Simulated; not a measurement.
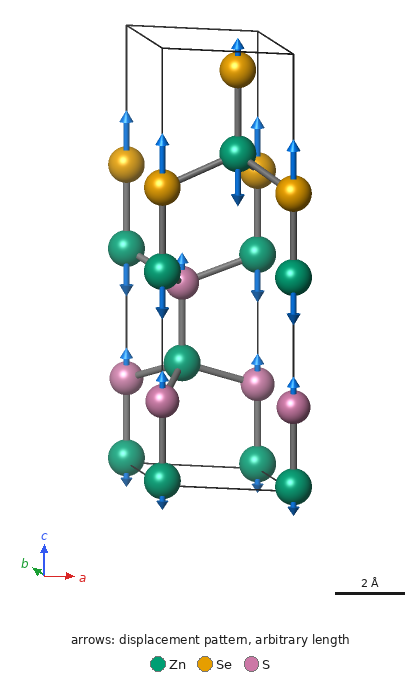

One vibrational mode of crystalline Zn$_{2}$SeS (a generated structure) at the zone centre. Displacements are drawn as blue arrows; their common scale and sign are arbitrary. Style: ball-and-stick. Shown: the cell of the calculation, slightly off an axis.

Level of theory: DFT PBE, scalar-relativistic, plane waves, PAW.

The input:
```yaml
crystal:
  lattice:
    - [3.9486521264, -2.89e-08, 0.0]
    - [-1.9743260382, 3.4196330667, 0.0]
    - [0.0, 0.0, 12.9361388008]
  atoms:
    - { symbol: Zn, position: [0.0, 0.0, 0.0108859443] }
    - { symbol: Zn, position: [0.0, 0.0, 0.489548088] }
    - { symbol: Zn, position: [0.3333333333, 0.6666666667, 0.2501106745] }
    - { symbol: Zn, position: [0.6666666667, 0.3333333333, 0.750236055] }
    - { symbol: Se, position: [0.0, 0.0, 0.6814186201] }
    - { symbol: Se, position: [0.6666666667, 0.3333333333, 0.9418008271] }
    - { symbol: S, position: [0.0, 0.0, 0.1928498487] }
    - { symbol: S, position: [0.3333333333, 0.6666666667, 0.4331499422] }
basis:
  ecutwfc: 420
kpoints:
  mp_grid: { grid: [12, 12, 2] }
hamiltonian:
  xc: pbe
scf:
  occupations: { method: fixed }
output:
  eigenvalues: true
phonons:
  method: dfpt
  dielectric: true
  rigid_motions: translations
  eigenvectors: true
  qmesh: [2, 2, 1]
  temperatures: { t_max: 1000, t_step: 100 }
  qpath:
    path:
      - [[0.0, 0.0, 0.0], [0.5, 0.0, 0.0], [0.33333333, 0.33333333, 0.0], [0.0, 0.0, 0.0], [0.0, 0.0, 0.5], [0.5, 0.0, 0.5], [0.33333333, 0.33333333, 0.5], [0.0, 0.0, 0.5]]
      - [[0.5, 0.0, 0.5], [0.5, 0.0, 0.0]]
      - [[0.33333333, 0.33333333, 0.5], [0.33333333, 0.33333333, 0.0]]
    npoints: 8
```

Launched with:
```bash
dft run input.yaml --threads 4 --pin off --max-ram 8192MiB --backend cpu --events-out ev --progress --plain --runs-dir out
```

Frequencies are those without the non-analytic (LO–TO) term.

Give the symmetry, activity and frequency of this mode.

This is the A₁ mode at 6.30 THz, optical level 9 of 14, counted from below, infrared- and Raman-active by symmetry. All motion is along c; it stretches the Se–Zn bonds (2.48 Å); the kinetic energy is shared as Zn 52 %, Se 43 %, S 5 %. Its infrared intensity is 8.9 (D/Å)²/amu.

Timing: the PBE phonon run behind this took 26 min on 4 threads of AMD EPYC 7R43 (Zen 3), with a peak memory of 3.6 GiB. The host was shared, and the program was a development build.
